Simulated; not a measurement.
**WTe2H: geometry relaxation (part 4 of 4)**

Continued. System: WTe2H (slab, 4 atoms in the cell). Method: DFT PBE+D3(BJ), scalar-relativistic, plane waves, PAW, PAW set soft_1, spin-polarised; cutoff 420 eV, 9×9×1 k-mesh, Gaussian smearing of 0.05 eV, collinear spins. The input holds or restrains some coordinates. Forces given for the steps count only the free coordinates.

Geometry of the input (Å; fractional positions):
```
3.5098  0.0000  0.0000
-1.7549  3.0396  0.0000
0.0000  0.0000  19.1482
W  0.0000  0.0000  0.3042
Te 0.3333  0.6667  0.3994
Te 0.3333  0.6667  0.2089
H  0.3333  1.0000  0.4700
```

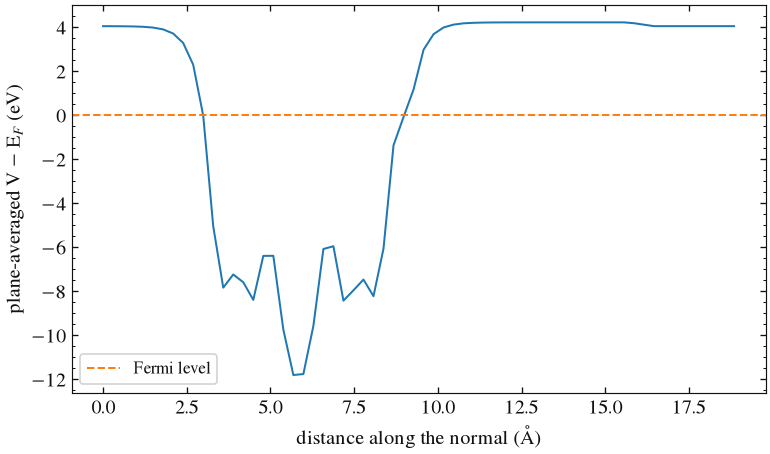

Fig. 1: Plane average of the electrostatic potential energy of an electron across the cell, from the Fermi level. The vacuum level lies 4.20 eV above the Fermi level on the upper side and 4.03 eV on the lower.

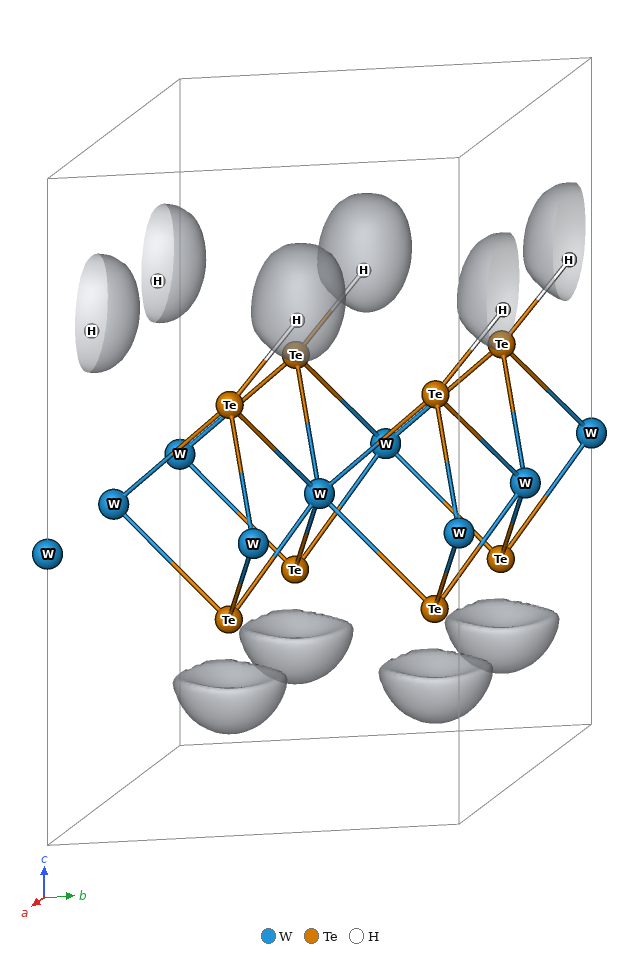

Fig. 2: Isosurface of the ELF at 0.75 (grey), seen slightly off an axis. Only the valence region is drawn (cores and ρ < 0.01 e/Å³ removed). Sticks mark near contacts. Along the contacts the grid gives the following. Te–H (1.82 Å): the ELF climbs to about 1 towards the hydrogen, as it does in any bond to H. Te–W (2.73 Å): the ELF is about 0.60 at the midpoint. In a PAW calculation such maps are meaningful between the atoms, not at the nuclei.

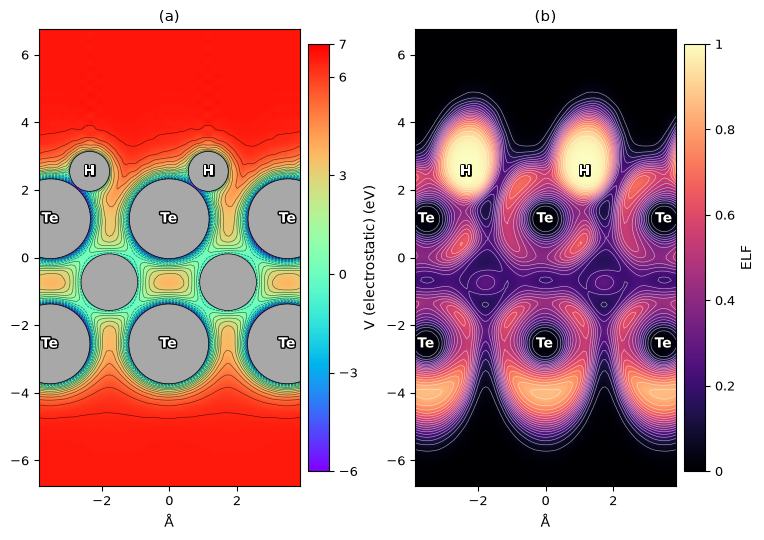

Fig. 3: (a) electrostatic potential (local pseudopotential plus Hartree) felt by an electron; (b) electron localisation function on the (100) plane of the calculation cell, a cut from vacuum to vacuum. Grey discs, where drawn, cover atomic cores. Atoms in the plane: Te and H. Te–H (1.82 Å): the ELF climbs to about 1 towards the hydrogen.

Cost: the PBE+D3(BJ) relaxation behind this (4 atoms in its input) took 7.6 min of wall time on one thread of Arm Neoverse V1, with a peak memory of 0.65 GiB. Launch command: `dft run input.yaml --threads 1 --pin off --max-ram 3072MiB --backend cpu --events-out ev --progress --plain --runs-dir out`. The host was shared, so the time is rough. The program was a development build.
